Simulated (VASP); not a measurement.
## Band-structure calculation of SnSe$_{2}$

System: SnSe$_{2}$ (P-3m1, 3 atoms in the cell).
Method: DFT, PBEsol, plane waves, PAW (VASP 6.6.1).

The structure was built on a prototype by a generator. The geometry comes from this level: r2scan-rvv10.

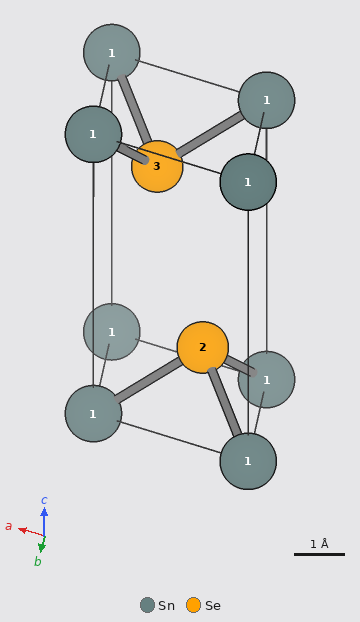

**Figure 1.** The structure as given in the input (ball-and-stick view of the cell of the calculation, seen at an oblique angle; atoms are numbered from 1 in the order of the input). Near neighbours in the crystal (not all of them lie inside the picture): Sn has 6 Se at 2.71 Å; Se has 3 Sn at 2.71 Å.

### INCAR
```
ENCUT = 520.000000
SIGMA = 0.010000
EDIFF = 1.00e-07
GGA = PS
PREC = Accurate
IBRION = -1
ISIF = 2
ISMEAR = 0
NBANDS = 20
NELM = 120
NSW = 0
LASPH = .TRUE.
LCHARG = .FALSE.
LWAVE = .FALSE.
LREAL = .FALSE.
```

### KPOINTS
```
KPOINTS created by Atomic Simulation Environment
0
Gamma
12 12 4
0 0 0
```

### KPOINTS_OPT
```
special points
8
Reciprocal
0.0000000000 0.0000000000 0.0000000000 1
0.5000000000 0.0000000000 0.0000000000 1
0.3333333333 0.3333333333 0.0000000000 1
0.0000000000 0.0000000000 0.5000000000 1
0.5000000000 0.0000000000 0.5000000000 1
0.3333333333 0.3333333333 0.5000000000 1
0.0833333333 0.0833333333 0.0000000000 1
0.5000000000 0.0000000000 0.3500000000 1
```

### POSCAR
```
Sn Se
 1.0000000000000000
     3.8251493340507654    0.0000000000000000   -0.0000000000000000
    -1.9125746670253827    3.3126764965570907   -0.0000000000000000
    -0.0000000000000000   -0.0000000000000000    6.2270788927462952
 Sn  Se
   1   2
Cartesian
  0.0000000000000000  0.0000000000000000 -0.0000000000000000
 -0.0000000000000001  2.2084509977047269  1.5759381138061268
  1.9125746670253825  1.1042254988523634  4.6511407789401682
```

Command:
```bash
mpirun -np 1 vasp_std
```

### OSZICAR
```
N       E                     dE             d eps       ncg     rms          rms(c)
DAV:   1     0.204392059057E+03    0.20439E+03   -0.12132E+04  2812   0.145E+03
DAV:   2     0.104744304123E+02   -0.19392E+03   -0.18644E+03  2972   0.383E+02
DAV:   3    -0.124275171418E+02   -0.22902E+02   -0.22368E+02  3312   0.114E+02
DAV:   4    -0.132316519664E+02   -0.80413E+00   -0.80271E+00  3284   0.226E+01
DAV:   5    -0.132509484788E+02   -0.19297E-01   -0.19295E-01  3792   0.366E+00    0.493E+00
DAV:   6    -0.130101510671E+02    0.24080E+00   -0.46437E-01  4076   0.752E+00    0.312E+00
DAV:   7    -0.129839716778E+02    0.26179E-01   -0.13896E-01  3316   0.255E+00    0.896E-01
DAV:   8    -0.129819921052E+02    0.19796E-02   -0.11023E-02  3588   0.997E-01    0.256E-01
DAV:   9    -0.129820402190E+02   -0.48114E-04   -0.11357E-03  3136   0.251E-01    0.748E-02
DAV:  10    -0.129820416832E+02   -0.14642E-05   -0.91465E-05  3616   0.615E-02    0.282E-02
DAV:  11    -0.129820543092E+02   -0.12626E-04   -0.20478E-05  3032   0.249E-02    0.545E-03
DAV:  12    -0.129820544971E+02   -0.18792E-06   -0.13020E-06  3768   0.837E-03    0.454E-03
DAV:  13    -0.129820548198E+02   -0.32266E-06   -0.92530E-07  3032   0.569E-03    0.183E-03
DAV:  14    -0.129820548465E+02   -0.26697E-07   -0.32615E-08  2180   0.108E-03
   1 F= -.12982055E+02 E0= -.12982055E+02  d E =-.159188E-24
       N       E                     dE             ncg
DAV:   1     0.337596380282E+04   -0.43776E+04      320
DAV:   2     0.187391558161E+04   -0.15020E+04      352
DAV:   3     0.169066408879E+04   -0.18325E+03      396
DAV:   4     0.168477229573E+04   -0.58918E+01      380
DAV:   5     0.168462520381E+04   -0.14709E+00      436
DAV:   6     0.168462249119E+04   -0.27126E-02      412
DAV:   7     0.168462239590E+04   -0.95287E-04      448
DAV:   8     0.168462239475E+04   -0.11551E-05      396
DAV:   9     0.168462239470E+04   -0.49756E-07      264
```

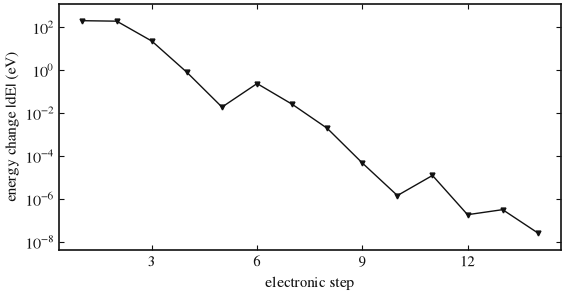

**Figure 2.** Convergence of the self-consistent field: energy change |dE| against the electronic step. It takes 14 electronic steps. The density is held fixed in the first few steps, and dE rises again when its update begins.

### Parts of OUTCAR
```
k-points           NKPTS =     69   k-points in BZ     NKDIM =     69   number of bands    NBANDS=     20

   NELECT =      26.0000    total number of electrons

   dimension x,y,z NGX =    28 NGY =   28 NGZ =   48
   dimension x,y,z NGXF=    56 NGYF=   56 NGZF=   96

  energy-cutoff  :      520.00
  volume of cell :       78.91
      direct lattice vectors                 reciprocal lattice vectors
     3.825149334  0.000000000  0.000000000     0.261427702  0.150935354  0.000000000
    -1.912574667  3.312676497  0.000000000     0.000000000  0.301870708  0.000000000
     0.000000000  0.000000000  6.227078893     0.000000000  0.000000000  0.160588940

 k-points in reciprocal lattice and weights: KPOINTS created by Atomic Simulation Env
   0.00000000  0.00000000  0.00000000       0.002
   0.08333333 -0.00000000  0.00000000       0.010
   0.16666667 -0.00000000  0.00000000       0.010
   0.25000000 -0.00000000  0.00000000       0.010
   0.33333333  0.00000000  0.00000000       0.010
   0.41666667 -0.00000000  0.00000000       0.010
   0.50000000 -0.00000000  0.00000000       0.005
   0.08333333  0.08333333  0.00000000       0.010
   0.16666667  0.08333333  0.00000000       0.021
   0.25000000  0.08333333  0.00000000       0.021
   0.33333333  0.08333333  0.00000000       0.021
   0.41666667  0.08333333  0.00000000       0.021
   0.16666667  0.16666667  0.00000000       0.010
   0.25000000  0.16666667  0.00000000       0.021
   0.33333333  0.16666667  0.00000000       0.021
   0.41666667  0.16666667  0.00000000       0.010
   0.25000000  0.25000000  0.00000000       0.010
   0.33333333  0.25000000  0.00000000       0.021
   0.33333333  0.33333333  0.00000000       0.003
   0.00000000  0.00000000  0.25000000       0.003
   0.08333333 -0.00000000  0.25000000       0.010
   0.00000000  0.08333333  0.25000000       0.010
   0.16666667 -0.00000000  0.25000000       0.010
   0.00000000  0.16666667  0.25000000       0.010
   0.25000000 -0.00000000  0.25000000       0.010
   0.00000000  0.25000000  0.25000000       0.010
   0.33333333  0.00000000  0.25000000       0.010
   0.00000000  0.33333333  0.25000000       0.010
   0.41666667 -0.00000000  0.25000000       0.010
   0.00000000  0.41666667  0.25000000       0.010
   0.50000000 -0.00000000  0.25000000       0.010
   0.08333333  0.08333333  0.25000000       0.021
   0.16666667  0.08333333  0.25000000       0.021
  -0.08333333  0.25000000  0.25000000       0.021
   0.25000000  0.08333333  0.25000000       0.021
  -0.08333333  0.33333333  0.25000000       0.021
   0.33333333  0.08333333  0.25000000       0.021
  -0.08333333  0.41666667  0.25000000       0.021
   0.41666667  0.08333333  0.25000000       0.021
  -0.08333333  0.50000000  0.25000000       0.021
   0.16666667  0.16666667  0.25000000       0.021
   0.25000000  0.16666667  0.25000000       0.021
  -0.16666667  0.41666667  0.25000000       0.021
   0.33333333  0.16666667  0.25000000       0.021
  -0.16666667  0.50000000  0.25000000       0.021
   0.41666667  0.16666667  0.25000000       0.021
   0.25000000  0.25000000  0.25000000       0.021
   0.33333333  0.25000000  0.25000000       0.021
  -0.25000000 -0.41666667  0.25000000       0.021
   0.33333333  0.33333333  0.25000000       0.007
   0.00000000  0.00000000  0.50000000       0.002
   0.08333333 -0.00000000  0.50000000       0.010
   0.16666667 -0.00000000  0.50000000       0.010
   0.25000000 -0.00000000  0.50000000       0.010
   0.33333333  0.00000000  0.50000000       0.010
   0.41666667 -0.00000000  0.50000000       0.010
   0.50000000 -0.00000000  0.50000000       0.005
   0.08333333  0.08333333  0.50000000       0.010
   0.16666667  0.08333333  0.50000000       0.021
   0.25000000  0.08333333  0.50000000       0.021
   0.33333333  0.08333333  0.50000000       0.021
   0.41666667  0.08333333  0.50000000       0.021
   0.16666667  0.16666667  0.50000000       0.010
   0.25000000  0.16666667  0.50000000       0.021
   0.33333333  0.16666667  0.50000000       0.021
   0.41666667  0.16666667  0.50000000       0.010
   0.25000000  0.25000000  0.50000000       0.010
   0.33333333  0.25000000  0.50000000       0.021
   0.33333333  0.33333333  0.50000000       0.003

 E-fermi :   3.8992

 k-point     1 :       0.0000    0.0000    0.0000
  band No.  band energies     occupation
      1     -17.2959      2.00000
      2     -17.2959      2.00000
      3     -17.2590      2.00000
      4     -17.2464      2.00000
      5     -17.2464      2.00000
      6      -9.9768      2.00000
      7      -8.3379      2.00000
      8      -2.3498      2.00000
      9       3.2548      2.00000
     10       3.2548      2.00000
     11       3.5301      2.00000
     12       3.5301      2.00000
     13       3.7092      2.00000
     14       4.7400      0.00000
     15       6.7807      0.00000
     16       8.4178      0.00000
     17       8.4178      0.00000
     18      11.7752      0.00000
     19      12.7642      0.00000
     20      12.7642      0.00000

 k-point     2 :       0.0833   -0.0000    0.0000
  band No.  band energies     occupation
      1     -17.2988      2.00000
      2     -17.2933      2.00000
      3     -17.2571      2.00000
      4     -17.2481      2.00000
      5     -17.2461      2.00000
      6      -9.9089      2.00000
      7      -8.2932      2.00000
      8      -2.3315      2.00000
      9       2.4150      2.00000
     10       2.9379      2.00000
     11       3.1212      2.00000
     12       3.6949      2.00000
     13       3.7757      2.00000
     14       5.3848      0.00000
     15       7.2116      0.00000
     16       8.1644      0.00000
     17       8.5510      0.00000
     18      11.8950      0.00000
     19      12.0646      0.00000
     20      12.8515      0.00000

 k-point     3 :       0.1667   -0.0000    0.0000
  band No.  band energies     occupation
      1     -17.3076      2.00000
      2     -17.2869      2.00000
      3     -17.2547      2.00000
      4     -17.2494      2.00000
      5     -17.2448      2.00000
      6      -9.7097      2.00000
      7      -8.1712      2.00000
      8      -2.3119      2.00000
      9       1.2577      2.00000
     10       2.3093      2.00000
     11       2.4602      2.00000
     12       3.7308      2.00000
     13       3.7793      2.00000
     14       5.9979      0.00000
     15       7.4364      0.00000
     16       8.5304      0.00000
     17       8.8484      0.00000
     18      10.9600      0.00000
     19      11.9645      0.00000
     20      13.0376      0.00000

 k-point     4 :       0.2500   -0.0000    0.0000
  band No.  band energies     occupation
      1     -17.3208      2.00000
      2     -17.2802      2.00000
      3     -17.2596      2.00000
      4     -17.2415      2.00000
      5     -17.2408      2.00000
      6      -9.3948      2.00000
      7      -8.0097      2.00000
      8      -2.4102      2.00000
      9       0.3481      2.00000
     10       1.5215      2.00000
     11       2.0055      2.00000
     12       3.5611      2.00000
     13       3.7429      2.00000
     14       5.7202      0.00000
     15       7.6194      0.00000
     16       9.0835      0.00000
     17       9.3193      0.00000
     18      10.2644      0.00000
     19      11.9838      0.00000
     20      13.2401      0.00000

 k-point     5 :       0.3333    0.0000    0.0000
  band No.  band energies     occupation
      1     -17.3348      2.00000
      2     -17.2762      2.00000
      3     -17.2647      2.00000
      4     -17.2341      2.00000
      5     -17.2328      2.00000
      6      -8.9999      2.00000
      7      -7.8747      2.00000
      8      -2.7384      2.00000
      9      -0.1588      2.00000
     10       0.9879      2.00000
     11       1.6433      2.00000
     12       3.2131      2.00000
     13       3.6586      2.00000
     14       5.2624      0.00000
     15       7.6518      0.00000
     16       9.1446      0.00000
     17       9.4370      0.00000
     18      10.2050      0.00000
     19      12.6960      0.00000
     20      13.4638      0.00000

 [... the levels of 63 k-points are left out ...]

 k-point    69 :       0.3333    0.3333    0.5000
  band No.  band energies     occupation
      1     -17.3125      2.00000
      2     -17.3125      2.00000
      3     -17.2453      2.00000
      4     -17.2453      2.00000
      5     -17.2275      2.00000
      6      -7.9471      2.00000
      7      -7.9471      2.00000
      8      -3.4470      2.00000
      9      -0.2767      2.00000
     10      -0.2767      2.00000
     11       0.1858      2.00000
     12       3.4219      2.00000
     13       3.4219      2.00000
     14       6.1199      0.00000
     15       8.2615      0.00000
     16       8.2615      0.00000
     17       9.7869      0.00000
     18      11.9745      0.00000
     19      12.8729      0.00000
     20      12.8759      0.00000

  Total       -0.0350008     -0.0350008      0.2051901     -0.0000000      0.0000000      0.0000000
  in kB       -0.7106846     -0.7106846      4.1663441     -0.0000000      0.0000000      0.0000000
  external PRESSURE =       0.9149916 kB  Pullay stress =       0.0000000 kB

 POSITION                                       TOTAL-FORCE (eV/Angst)
 -----------------------------------------------------------------------------------
      0.00000      0.00000      0.00000         0.000000      0.000000      0.000000
      0.00000      2.20845      1.57594        -0.000000      0.000000      0.107445
      1.91257      1.10423      4.65114         0.000000      0.000000     -0.107445
 -----------------------------------------------------------------------------------
    total drift:                                0.000000      0.000000     -0.000000

  FREE ENERGIE OF THE ION-ELECTRON SYSTEM (eV)
  ---------------------------------------------------
  free  energy   TOTEN  =       -12.9820548465 eV

  energy  without entropy=      -12.9820548465  energy(sigma->0) =      -12.98205485
```

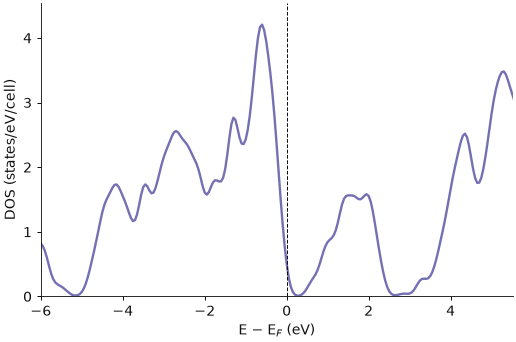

**Figure 3.** Density of states (the curve is built from the levels of the k mesh with Gaussians 0.3 eV wide, which also blur the band edges), with energies from the Fermi level. Small ripples come from the finite k-point mesh.

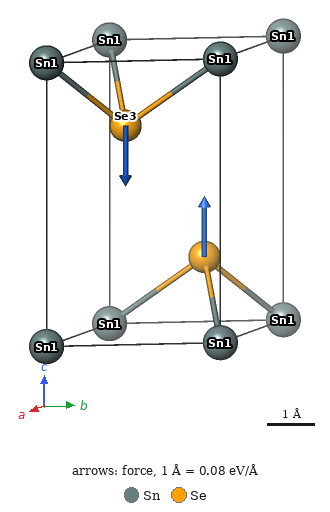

**Figure 4.** Forces on the atoms as blue arrows (ball-and-stick view of the cell of the calculation, seen slightly off an axis; atoms are numbered from 1 in the order of the input). The largest act on Se2, Se3 (0.11 eV/Å). The geometry is not a stationary point of this energy.

### Key numbers

```csv
quantity,value
outcome,converged
space group (tolerance 0.01 Å),P-3m1 (164)
electrons treated,26
free energy,−12.9821 eV
Fermi energy,3.899 eV
band gap,0.59 eV
pressure,0.09 GPa
largest force (length of the vector),0.107 eV/Å
```
